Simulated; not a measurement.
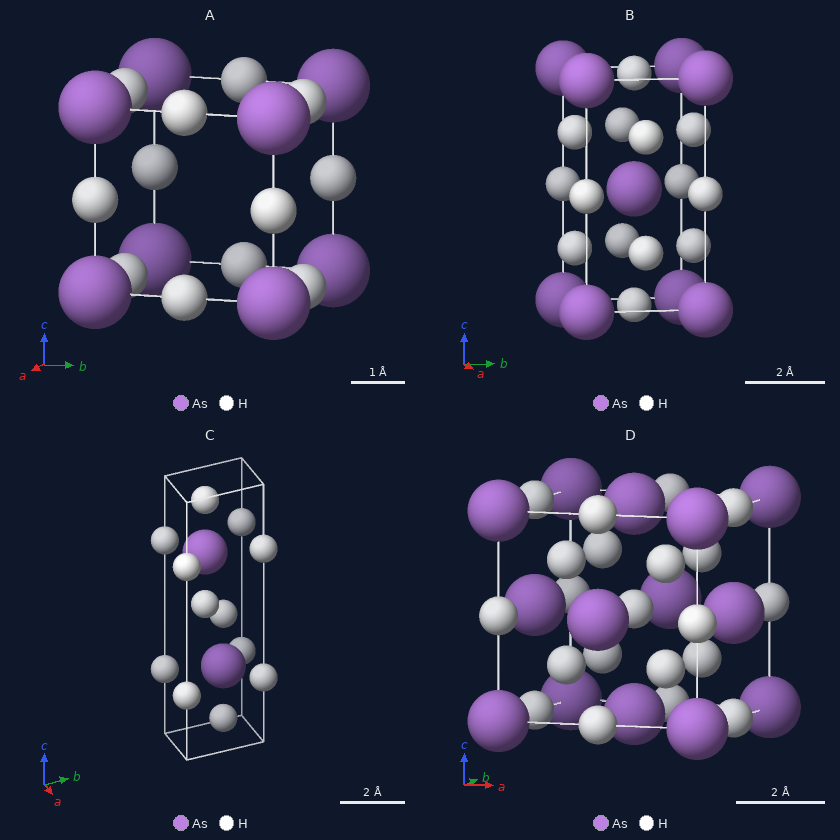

Four structures of AsH₃, each relaxed to rest (conventional cells in solid outline, small ones repeated, each panel with its own scale). Method: DFT PBE, scalar-relativistic, plane waves, PAW, without spin polarisation.

### What are the structures shown?

A: ReO₃ type, Pm-3m; B: 8 atoms a cell on a body-centred tetragonal lattice, I4/mmm; C: 8 atoms a cell on a primitive hexagonal lattice, P6_3/mmc; D: D0₃ (BiF₃ or Fe₃Al type), Fm-3m.

### Rank them by energy, lowest first.

A, then C (+350 meV/atom), B (+549 meV/atom) and D (+621 meV/atom), energies at zero smearing.

### Collect the results in a table.

| panel | structure | E − E(lowest) (meV/atom) | volume (Å³/atom) | gap (eV) |
| --- | --- | --- | --- | --- |
| A | Pm-3m | 0 | 11.8 | metal |
| C | P6_3/mmc | 350 | 9.6 | metal |
| B | I4/mmm | 549 | 7.1 | metal |
| D | Fm-3m | 621 | 7.0 | metal |

Some of these may be structure types tried for this composition rather than known phases, and the most stable form need not be among them. Gaps are taken on the k-mesh or band path of each run.

Run times: 4 timed runs behind this (PBE cell relaxation; inputs of 4 to 8 atoms) needed 7.3 s to 2.1 min of wall time each, on one thread of Intel Xeon Platinum 8488C (Sapphire Rapids). The hosts were shared, so the times are rough. The program was a development build.
